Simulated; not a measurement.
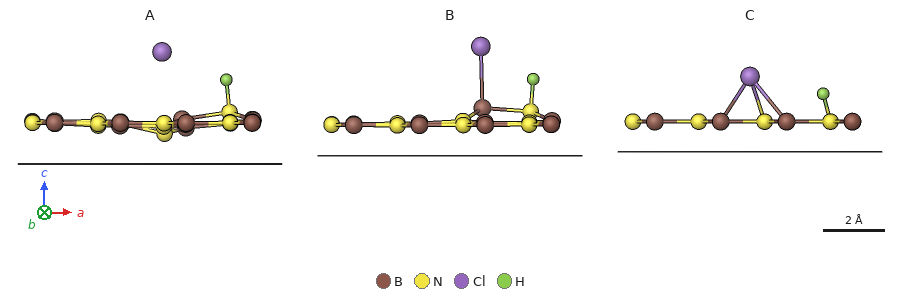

3 geometries from one relaxation of a slab of composition B16HN16Cl, in shuffled order. The picture is a ball-and-stick view of the cell of the calculation, outlined in the plane, without the vacuum (origin shifted), seen along the b axis.

It is HCl on hBN monolayer, set down by a guess. The run was meant to prepare an end point of a later path (dissociation) calculation, from a guessed geometry.

Computed with DFT LDA, scalar-relativistic, plane waves, PAW. Settings: plane-wave cutoff 420 eV; k-point mesh 1 × 1 × 1; occupations fermi dirac; smearing width 0.02 eV; no spin polarisation; atoms relaxed in a fixed cell; force threshold 0.03 eV/Å; at most 60 steps.

Question: Put them in the order of the run, from the start to the converged end.

Answer: C, A, B. They are steps 0, 5, 14, at +9.702 eV per cell of the calculation, +0.659 eV per cell of the calculation relative to the last. The atom that moves furthest relative to the layer's centre is the Cl atom (1.48 Å at 48° to the normal (+c side)). By element the largest moves are Cl 1.48 Å, H 0.72 Å, B 0.47 Å, N 0.34 Å. The cell stays as it was. Among the contacts that change: B–Cl 1.963 → 3.482 Å, Cl–N 2.292 → 3.744 Å, Cl–N 1.776 → 2.829 Å, B–Cl 2.440 → 3.483 Å. Near contacts open: B–Cl (1.96 → 3.48 Å). Bond angles that change, for instance: N–B–Cl 60.5° → 106.1°, N–B–Cl 128.0° → 95.6°, B–N–H 76.6° → 99.8°. The energy falls by 9.702 eV per cell of the calculation in 14 geometry steps. The largest force component goes from 17 to 0.02 eV/Å. Cost: 48 s on 2 threads of Arm Neoverse V1, with other jobs on the host, peak memory 0.69 GiB.
